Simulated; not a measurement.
**TiO: one change and its effect**

System: TiO (P-6m2, 2 atoms in the cell).
Method of the first run: Kohn-Sham DFT of a periodic cell, r2SCAN0, built-in PAW, no spin polarisation.

The structure was built on a prototype by a generator; it need not be a known phase. Text and figures count atoms from 1; the logs count them from 0 in places.

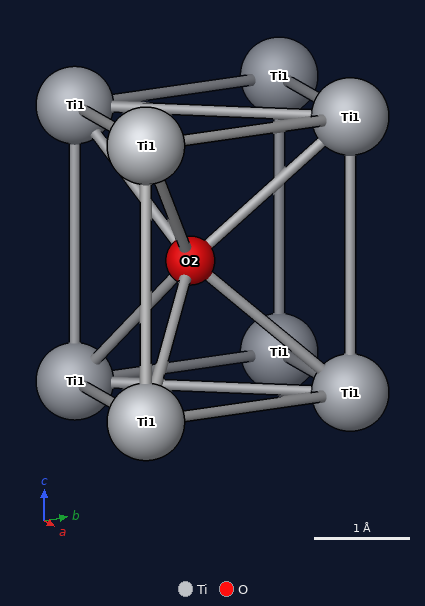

The structure as given in the input (ball-and-stick view of the cell of the calculation, seen slightly off an axis; atoms are numbered from 1 in the order of the input). An atom can appear more than once, as a periodic image.

**The input, the first run**
```yaml
crystal:
  lattice:
    - [3.00943415, 0.0, 0.0]
    - [-1.50471708, 2.60624643, 0.0]
    - [0.0, 0.0, 2.93705863]
  atoms:
    - { symbol: Ti, position: [0.0, 0.0, 0.0] }
    - { symbol: O, position: [0.6666666667, 0.3333333333, 0.5] }
hamiltonian:
  xc: { exchange: r2scan, correlation: r2scan, exx: { coeff: 0.25 } }
  pseudopotentials: { kind: paw }
kpoints:
  mp_grid: { grid: [6, 6, 5] }
scf:
  occupations: { method: fermi_dirac, width: 0.05 }
output:
  forces: true
  stress: true
  eigenvalues: true
```

Launched with:
```bash
dft run input.yaml --threads 2 --pin off --max-ram 5632MiB --backend cpu --events-out ev --progress --plain --runs-dir out
```

Hardware: 2 threads of Intel Xeon @ 2.50GHz (Skylake/Cascade Lake), 16 GiB of memory available, shared host.

**Output, shortened to warnings, some set-up lines, iterations and results (the first run)**
```
Warning: output.stress: scf.convergence.dr2_threshold = 1e-7 eV (the SCF's general default) is looser than the 2e-10 eV advised for a printed stress (1e-10 eV for each atom of the cell: 2). What an SCF threshold leaves in a stress goes as its square root, and in the free energy as the threshold itself, and one threshold admits the most on a small cell: of the crystals measured, under no hybrid …
Warning: output.stress: scf.exx.energy_threshold = 1e-6 eV is looser than the 2e-8 eV advised for a stress under a hybrid functional (1e-8 eV for each atom of the cell: 2). Every SCF of the exchange loop can meet its threshold on dr2 while the loop round them stops early: no threshold on dr2 bounds what that leaves in the stress. Set scf.exx.energy_threshold to 2e-8 eV or tighter. The threshold …
Basis set: ecut = 500 eV, 599 PW (Γ), exchange–correlation on 96×96×96 points (64 copies of the dense FFT grid, shifted against one another)
Symmetry: 12 space group operations
k-points: 21 of 180 (time reversal used)
Initial density: superposition of atomic densities (neutral atoms: chi_scale 0, normalization atom), corrected by the library's trained network
[...]
SCF iter   1: F=—  HF=-3075.290738 eV  |F-HF|=—  |Δ(HF+E_count)|=         —  Δρ=2.44e-2  dr2=1.42e-1  dr2_τ=7.28e-2  ethr=1.77e-3  ⟨swp⟩=4.8  Hψ=1060  notcnv=0
SCF iter   2: F=—  HF=-3075.378254 eV  |F-HF|=—  |Δ(HF+E_count)|=   8.75e-2  Δρ=2.23e-2  dr2=9.71e-2  dr2_τ=1.48e-2  ethr=7.90e-4  ⟨swp⟩=4.2  Hψ=895  notcnv=0
SCF iter   3: F=—  HF=-3075.358078 eV  |F-HF|=—  |Δ(HF+E_count)|=   2.02e-2  Δρ=5.54e-3  dr2=4.35e-3  dr2_τ=4.45e-4  ethr=2.39e-5  ⟨swp⟩=3.0  Hψ=1241  notcnv=0
SCF iter   4: F=—  HF=-3075.358631 eV  |F-HF|=—  |Δ(HF+E_count)|=   5.53e-4  Δρ=2.45e-3  dr2=4.35e-4  dr2_τ=1.20e-4  ethr=2.39e-5  ⟨swp⟩=2.9  Hψ=545  notcnv=0
SCF iter   5: F=—  HF=-3075.358928 eV  |F-HF|=—  |Δ(HF+E_count)|=   2.97e-4  Δρ=4.99e-4  dr2=5.56e-5  dr2_τ=6.40e-6  ethr=2.41e-6  ⟨swp⟩=3.2  Hψ=578  notcnv=0
[... 38 lines ...]
SCF iter  12: F=-3073.347767 eV  HF=-3073.347767 eV  |F-HF|=0.00e0  |Δ(HF+E_count)|=  9.09e-13  Δρ=6.25e-8  dr2=7.75e-13  dr2_τ=3.14e-14  ethr=1.00e-12  ⟨swp⟩=2.0  Hψ=465  …
SCF 5 converged in 12 iterations: F = -3073.347767 eV  dr2 = 7.75e-13
SCF iter   1: F=—  HF=-3073.347767 eV  |F-HF|=—  |Δ(HF+E_count)|=         —  Δρ=1.55e-6  dr2=3.87e-10  dr2_τ=8.03e-11  ethr=7.41e-10  ⟨swp⟩=3.2  Hψ=596  notcnv=0
SCF iter   2: F=-3073.347767 eV  HF=-3073.347767 eV  |F-HF|=5.46e-12  |Δ(HF+E_count)|=  6.61e-10  Δρ=1.06e-6  dr2=1.67e-10  dr2_τ=2.06e-11  ethr=1.60e-12  ⟨swp⟩=4.3  Hψ=678  …
SCF 6 converged in 2 iterations: F = -3073.347767 eV  dr2 = 1.67e-10
  Residual-converged pass: ⟨swp⟩=2.0  Hψ=369  notcnv=0  max |occ|·‖R‖ = 2.4e-6 eV (tolerance 2.4e-6 eV)  dr2=1.67e-10  dr2_τ=2.07e-11  dr2_onsite=6.02e-12  max |Δocc| = 1.3e-15
hybrid outer 5: dexx = +5.258e-10 eV, tail = 5.39e-10 eV, Δε = 1.09e-4 eV (about 4.57e-5 eV left of the loop's levels), ΔF = 1.85e-17 eV/Å (tail 7.78e-18)
hybrid SCF converged: 5 outer / 33 inner (+9 warm-up), last move |dexx| = 5.26e-10 eV, tail = 5.39e-10 eV
Stability not checked: this state was not tested for a lower state beside it, because the functional holds exact exchange (a hybrid, or Hartree-Fock), whose exchange loop this test does not read (fock_operator; see scf.lower_state_search)
Free energy (F): -3073.347767 eV
Frozen-core exchange: fock
Harris-Foulkes:  -3073.347767 eV  (|F-HF|=5.46e-12)
Internal energy: -3073.347758 eV  (E = F + TS)
E sigma→0 (E₀):  -3073.347762 eV
Entropy (-TS):   -0.000009 eV (-0.005 meV/atom)
Fermi energy:    14.244611 eV
--- Per-component energies (eV) ---
  E_band       = -210.707075
  E_kinetic    = 445.042327
  E_local      = -1027.349105  (includes V_loc(G=0)·N_el)
  E_nonlocal   = 51.724492
  E_hartree    = 397.848550
  E_xc         = -128.678022
  E_vxc        = -180.797808  (∫ρ·V_xc dr)
  E_exx        = -66.052200  (= α·E_x^exact, valence–valence)
  E_paw        = -1184.554597  (= ΣΔE_a)
  E_vpaw       = -173.226582  (= ΣTr[D̂ρ^β])
  E_aug_tail   = 0.001150  (compensation charges beyond the density's cutoff)
  E_vtau       = 10.305647  (kinetic-family band-sum trace: ∫τ·v_τ [+ j·A + Jᵃ·Aᵃ] dr)
  E_ewald      = -1560.945093
  E_core_change = -0.385259  (= ΣΔE_core)
  E_smearing   = -0.000009  (= −TS)
  E_closure    = -0.000000  (closes the sum)
  Σ components = -3073.347767   (vs F -3073.347767, Δ=0.00e0)
--- Forces (eV/Å), atoms counted from 1 ---
  atom   1  Ti     0.00000000    -0.00000000     0.00000000
  atom   2  O      0.00000000     0.00000000     0.00000000
  max |Σ_I F_I| component: 4.16e-17 eV/Å
--- Stress (GPa, compression-positive) ---
      -39.049224       0.000000       0.000000
       -0.000000     -39.049224       0.000000
        0.000000       0.000000     -30.473763
  P = ⅓ Tr σ = -36.1907 GPa (-361.907 kbar)
```

The input of the second run differs as follows (lines with − go, lines with + come):
```diff
-  xc: { exchange: r2scan, correlation: r2scan, exx: { coeff: 0.25 } }
+  xc: r2scan
```

Predict how the results change.

The total energies belong to different methods, so their difference says nothing on which is more stable or more accurate. The gap of 0.80 eV on the mesh closes. The pressure goes from −36.19 to −30.96 GPa. The SCF takes 7 iterations against 42.

**Output, shortened to warnings, some set-up lines, iterations and results (the second run)**
```
Basis set: ecut = 500 eV, 599 PW (Γ), exchange–correlation on 96×96×96 points (64 copies of the dense FFT grid, shifted against one another)
Symmetry: 12 space group operations
k-points: 21 of 180 (time reversal used)
Initial density: superposition of atomic densities (neutral atoms: chi_scale 0, normalization atom), corrected by the library's trained network
[...]
SCF iter   1: F=—  HF=-3075.288512 eV  |F-HF|=—  |Δ(HF+E_count)|=         —  Δρ=2.44e-2  dr2=1.42e-1  dr2_τ=7.27e-2  ethr=1.77e-3  ⟨swp⟩=4.4  Hψ=1404  notcnv=0
SCF iter   2: F=—  HF=-3075.376138 eV  |F-HF|=—  |Δ(HF+E_count)|=   8.76e-2  Δρ=2.24e-2  dr2=9.73e-2  dr2_τ=1.48e-2  ethr=7.88e-4  ⟨swp⟩=2.5  Hψ=661  notcnv=0
SCF iter   3: F=—  HF=-3075.355948 eV  |F-HF|=—  |Δ(HF+E_count)|=   2.02e-2  Δρ=5.56e-3  dr2=4.39e-3  dr2_τ=4.55e-4  ethr=5.41e-4  ⟨swp⟩=2.0  Hψ=443  notcnv=0
SCF iter   4: F=—  HF=-3075.356584 eV  |F-HF|=—  |Δ(HF+E_count)|=   6.36e-4  Δρ=2.49e-3  dr2=4.59e-4  dr2_τ=1.35e-4  ethr=2.44e-5  ⟨swp⟩=1.2  Hψ=442  notcnv=0
SCF iter   5: F=—  HF=-3075.356852 eV  |F-HF|=—  |Δ(HF+E_count)|=   2.68e-4  Δρ=4.47e-4  dr2=3.44e-5  dr2_τ=3.34e-6  ethr=2.55e-6  ⟨swp⟩=2.8  Hψ=421  notcnv=0
SCF iter   6: F=—  HF=-3075.356845 eV  |F-HF|=—  |Δ(HF+E_count)|=   6.84e-6  Δρ=6.72e-5  dr2=6.43e-7  dr2_τ=6.65e-8  ethr=1.91e-7  ⟨swp⟩=2.0  Hψ=346  notcnv=0
SCF iter   7: F=-3075.356845 eV  HF=-3075.356845 eV  |F-HF|=6.61e-10  |Δ(HF+E_count)|=   1.55e-7  Δρ=7.49e-6  dr2=7.80e-9  dr2_τ=1.43e-9  ethr=5.56e-10  ⟨swp⟩=5.4  Hψ=1203  …
SCF 1 converged in 7 iterations: F = -3075.356845 eV  dr2 = 7.80e-9
SCF converged after 7 iterations
Free energy (F): -3075.356845 eV
Harris-Foulkes:  -3075.356845 eV  (|F-HF|=6.61e-10)
Internal energy: -3075.355160 eV  (E = F + TS)
E sigma→0 (E₀):  -3075.356003 eV
Entropy (-TS):   -0.001686 eV (-0.843 meV/atom)
Fermi energy:    14.029456 eV
--- Per-component energies (eV) ---
  E_band       = -167.094009
  E_kinetic    = 445.140316
  E_local      = -1035.249359  (includes V_loc(G=0)·N_el)
  E_nonlocal   = 54.955786
  E_hartree    = 402.980748
  E_xc         = -165.889383
  E_vxc        = -237.654242  (∫ρ·V_xc dr)
  E_paw        = -1216.063932  (= ΣΔE_a)
  E_vpaw       = -216.051687  (= ΣTr[D̂ρ^β])
  E_aug_tail   = 0.001156  (compensation charges beyond the density's cutoff)
  E_vtau       = 15.803079  (kinetic-family band-sum trace: ∫τ·v_τ [+ j·A + Jᵃ·Aᵃ] dr)
  E_ewald      = -1560.945093
  E_core_change = -0.285398  (= ΣΔE_core)
  E_smearing   = -0.001686  (= −TS)
  E_closure    = 0.000000  (closes the sum)
  Σ components = -3075.356845   (vs F -3075.356845, Δ=0.00e0)
--- Forces (eV/Å), atoms counted from 1 ---
  atom   1  Ti     0.00000000    -0.00000000     0.00000000
  atom   2  O      0.00000000     0.00000000     0.00000000
  max |Σ_I F_I| component: 8.33e-17 eV/Å
--- Stress (GPa, compression-positive) ---
      -32.814783       0.000000       0.000000
        0.000000     -32.814783       0.000000
        0.000000       0.000000     -27.262753
  P = ⅓ Tr σ = -30.9641 GPa (-309.641 kbar)
```

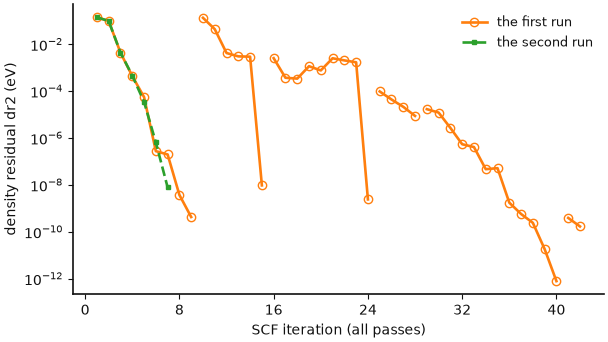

Convergence of the two runs: density residual dr2 against the SCF iteration. A break in a curve parts two SCF passes. The first run takes 42 iterations in all, and the second run takes 7.

**The two runs side by side**

| quantity | the first run | the second run |
| --- | --- | --- |
| outcome | converged | converged |
| free energy per atom (eV) | −1536.6739 | −1537.6784 |
| energy per atom, smearing taken to zero (eV) | −1536.6739 | −1537.6780 |
| gap on the mesh (eV) | 0.80 | 0.00 |
| pressure (GPa) | −36.19 | −30.96 |
| largest force (eV/Å) | 0.000 | 0.000 |
| SCF iterations | 42 | 7 |
| irreducible k-points | 21 | 21 |
| plane waves at Γ | 599 | 599 |
| wall time (shared host) | 40 s | 1.7 s |

For the first run: Warnings: the exchange loop's threshold is looser than advised for the stress; the SCF threshold is looser than advised for the printed stress. The cell is under a tension of 36 GPa at this level, so it is not at its volume of zero pressure. For the second run: The cell is under a tension of 31 GPa at this level, so it is not at its volume of zero pressure.
